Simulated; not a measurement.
**Density-of-states calculation, with input and output: BaRhO$_{3}$ (part 1 of 2)**

BaRhO$_{3}$ (R-3m, 15 atoms in the cell), computed with DFT with PBE, PAW plane waves, Ueff = 2.63 eV on Rh d, spin-polarised.

The structure is a generated one, with these elements put on the sites of a known structure type; it need not be a known phase. It belongs to a series of runs on one base structure; here: another self-consistent electronic state. Figures and captions count atoms from 1; the log counts them from 0 in places.

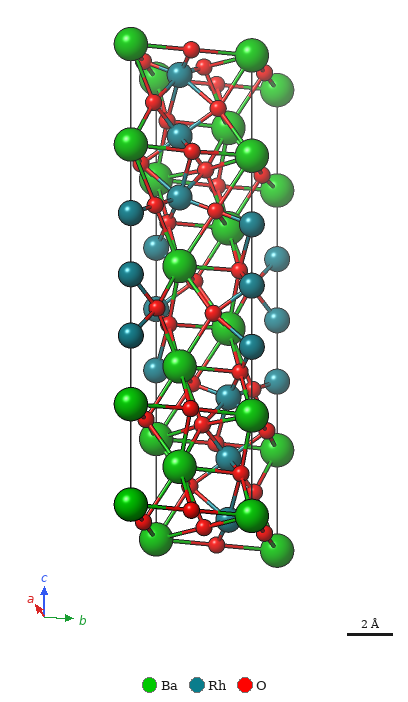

Fig. 1: The structure (ball-and-stick view of the cell 3 times as large as that of the calculation, set on its symmetry axes, seen at an oblique angle).

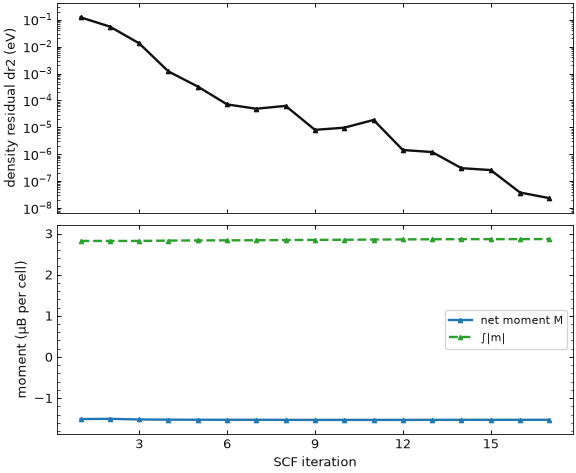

Fig. 2: Convergence of the self-consistent field: density residual dr2 and magnetic moment against the SCF iteration. The residual falls almost steadily, with no more than small rises. The net moment stays at −1.5 μB per cell.

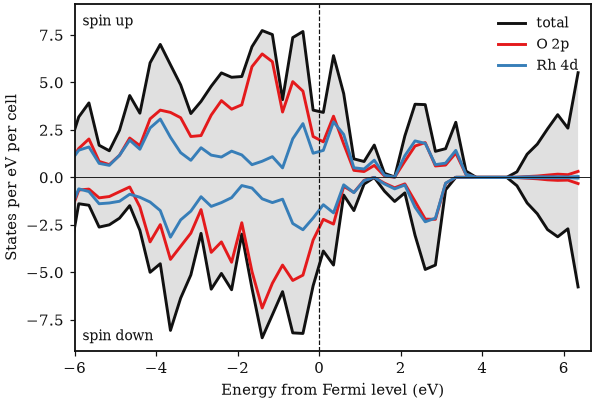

Fig. 3: Density of states (projected on Löwdin-orthogonalised atomic shells), with energies from the Fermi level. There are states at the Fermi level: a metal at this level of theory.

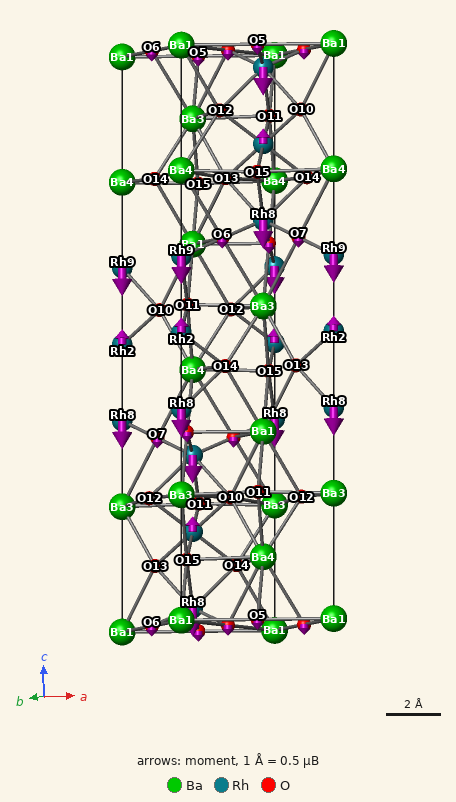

Fig. 4: Magnetic moments of the sites as pink arrows (ball-and-stick view of the cell 3 times as large as that of the calculation, set on its symmetry axes, seen at an oblique angle; atoms are numbered from 1 in the order of the input); small moments hardly show. The run is collinear, so the axis drawn is arbitrary. Site moments: Rh8, Rh9 (−0.54 μB); Rh2 (0.29 μB); O5, O6, O7 (−0.20 μB). They are counted near the atoms and needn't add up to the moment of the cell.

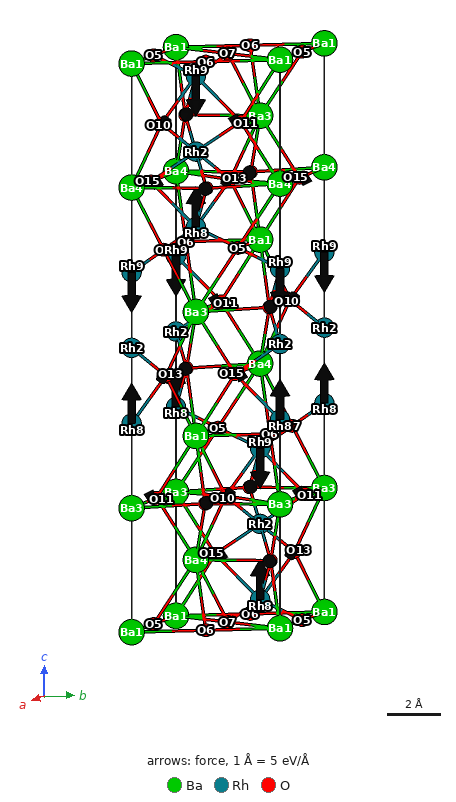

Fig. 5: Forces on the atoms as black arrows (ball-and-stick view of the cell 3 times as large as that of the calculation, set on its symmetry axes, seen slightly off an axis; atoms are numbered from 1 in the order of the input). The largest act on Rh8, Rh9 (7.88 eV/Å); O10, O11, O12, O13, O14, O15 (2.67 eV/Å). The geometry is not a stationary point of this energy.

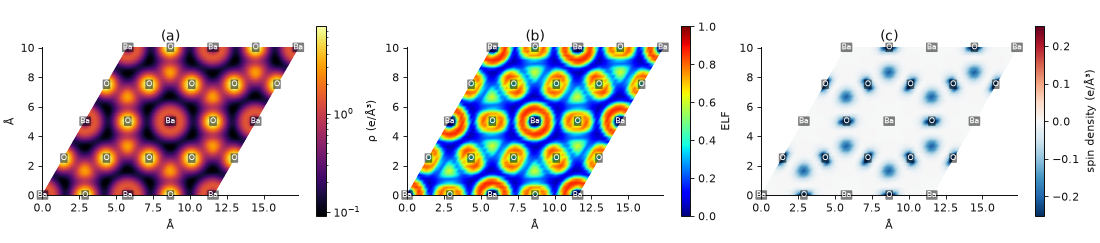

Fig. 6: (a) valence pseudo-density; (b) electron localisation function; (c) spin density on the plane of lattice vectors 1 and 2 of the input at fractional height 0.000 along vector 3, 2 × 2 cells, interpolated from points about 0.3 Å apart. The plane passes within 0.2 Å of Ba and O sites. The density in this plane falls to 0.092 e/Å³ at its lowest. The fields are smooth PAW fields, not the true ones close to the nuclei.

The input and output of the run follow.

## Input file
```yaml
crystal:
  lattice:
    - [2.89128915, 5.00785741, 0.0]
    - [-2.89128915, 5.00785741, 0.0]
    - [0.0, -3.33857127, 7.24103301]
  atoms:
    - { symbol: Ba, position: [0.0, 0.0, 0.0], spin: 0.0 }
    - { symbol: Rh, position: [0.5, 0.5, 0.5], spin: 1.0 }
    - { symbol: Ba, position: [0.218, 0.218, 0.654], spin: 0.0 }
    - { symbol: Ba, position: [0.782, 0.782, 0.346], spin: 0.0 }
    - { symbol: O, position: [0.5, 0.5, 0.0], spin: 0.0 }
    - { symbol: O, position: [0.0, 0.5, 0.0], spin: 0.0 }
    - { symbol: O, position: [0.5, 0.0, 0.0], spin: 0.0 }
    - { symbol: Rh, position: [0.367, 0.367, 0.101], spin: -1.0 }
    - { symbol: Rh, position: [0.633, 0.633, 0.899], spin: -1.0 }
    - { symbol: O, position: [0.7335, 0.1995, 0.6665], spin: 0.0 }
    - { symbol: O, position: [0.7335, 0.7335, 0.6665], spin: 0.0 }
    - { symbol: O, position: [0.1995, 0.7335, 0.6665], spin: 0.0 }
    - { symbol: O, position: [0.2665, 0.8005, 0.3335], spin: 0.0 }
    - { symbol: O, position: [0.8005, 0.2665, 0.3335], spin: 0.0 }
    - { symbol: O, position: [0.2665, 0.2665, 0.3335], spin: 0.0 }
  symmetry: { detect: false, time_reversal: true }
kpoints:
  mp_grid: { grid: [4, 4, 4], shift: [0, 0, 0] }
magnetization:
  spin_polarized: true
scf:
  occupations: { method: gaussian, width: 0.1438 }
  lower_state_search: "off"
  max_iter: 200
hamiltonian:
  pseudopotentials: { kind: paw }
  xc: pbe
  hubbard:
    projectors: all-electron-ortho-atomic
    sites: [{ species: Rh, l: d, u_eff: 2.63 }]
basis:
  ecutwfc: 420
  fft_grid_basis: typed
output:
  forces: true
  stress: true
  eigenvalues: true
  populations: true
  elf: true
  write_potential: true
  volumetric_format: npy
  dos:
    e_range: [-12, 8]
    de: 0.05
    projected: { site_lists: { Ba: [Ba], O: [O], Rh: [Rh] } }
checkpoint:
  read: saved_state
```

## The program's output
```
Warning: checkpoint.read: basis.xc_grid differs: saved 1, current 2 (points along each axis for each point of the dense box; where the key is left out runs that use forces, runs that use the stress, dielectric runs by a finite field, finite-displacement phonons, runs of phonons.displacement_patterns under a GGA or a meta-GGA, phonons by method: dfpt, dielectric runs by the response, runs on support functions, runs on PAW files under a meta-GGA or a hybrid on one, runs at kind: all_electron or under a hybrid on a GGA, runs under a text's formulas of a gradient, and runs on PAW files that evaluate rPW86 or Becke's exchange or LYP's correlation can take a finer level, which can go by the root key accuracy; a number is taken as typed: the saved number, typed, holds this deck to the state's level, where the deck is accepted there); the SCF iterates at this deck's level from the saved density; a trajectory continued from that state goes on on another energy surface; basis.xc_grid: 1, typed and accepted, keeps it on the saved one
Ba: projections on atomic orbitals take those of the free atom [Kr 4d10] 5s2 5p6 6s2, of charge +0.00 (hamiltonian.pseudopotentials.projection_atoms); the dataset's partial waves leave at most 9.7e-6 of an orbital's norm unspanned inside its sphere
Rh: projections on atomic orbitals take those of the free atom [Ar 3d10] 4s2 4p6 4d8 5s1, of charge +0.00 (hamiltonian.pseudopotentials.projection_atoms); the dataset's partial waves leave at most 8.9e-6 of an orbital's norm unspanned inside its sphere
O: projections on atomic orbitals take those of the free atom [He] 2s2 2p4, of charge +0.00 (hamiltonian.pseudopotentials.projection_atoms); the dataset's partial waves leave at most 1.9e-8 of an orbital's norm unspanned inside its sphere
Engine: dft, x86_64-unknown-linux-gnu
Pseudopotentials: kind: paw
Pseudopotential: Ba, paw, valence charge 10, recommended cutoff 420 eV (normal), Ba.paw
Pseudopotential: Rh, paw, valence charge 17, recommended cutoff 420 eV (normal), Rh.paw
Pseudopotential: O, paw, valence charge 6, recommended cutoff 420 eV (normal), O.paw
Functional definition: PBE
  parameter kappa = 0.804
  parameter beta = 0.06672455060314922
  exchange = pbe_x(kappa = kappa, mu = beta*pi^2/3)
  correlation = pbe_c(beta = beta)
Crystal: 15 atoms, lattice volume = 209.688 Å³
Basis set: ecut = 420 eV, 4123 PW (Γ), exchange–correlation on 80×80×108 points (8 copies of the dense FFT grid, shifted against one another)
Bands: 84, of which v1, the nominal top of the filled ones, is band 68 counted from 1 (67 counted from 0)
Symmetry: 1 space group operations
k-points: 36 of 64 (time reversal used)
Non-local potential: Ba, projectors of the file, l = 0: 3, l = 1: 2, l = 2: 2, l = 3: 2
Non-local potential: Rh, projectors of the file, l = 0: 3, l = 1: 2, l = 2: 2, l = 3: 1
Non-local potential: O, projectors of the file, l = 0: 2, l = 1: 2, l = 2: 1
PAW form: soft (Blöchl's): semilocal exchange-correlation on the pseudo side does not see the compensation charge
PAW one-centre angular grid: Ba, 194 points (default); XC on 64 Gauss nodes
PAW one-centre angular grid: Rh, 590 points (default); XC on 64 Gauss nodes
PAW one-centre angular grid: O, 110 points (default); XC on 64 Gauss nodes
Initial density: read from a saved state, or passed on in memory by an earlier SCF of this step, an earlier step, the calling program or the single point that the run made first
Starting moments: Σ|m| = 3 μB on 3 of 15 sites; this step starts from the density that it was given
Initial wavefunctions: pseudopotential atomic-orbital guess
Functional: x = pbe(κ = 0.804, μ = 0.2195149727645171), c = pbe(β = 0.06672455060314922)
iter 1 solved again at ethr=9.28e-5 eV; its pass at ethr=3.10e-3 eV (dr2=1.25e-1 eV) is discarded
```

The run behind this (15 atoms in its input) took 2.5 min on 2 threads (processor not recorded). The program was a development build.
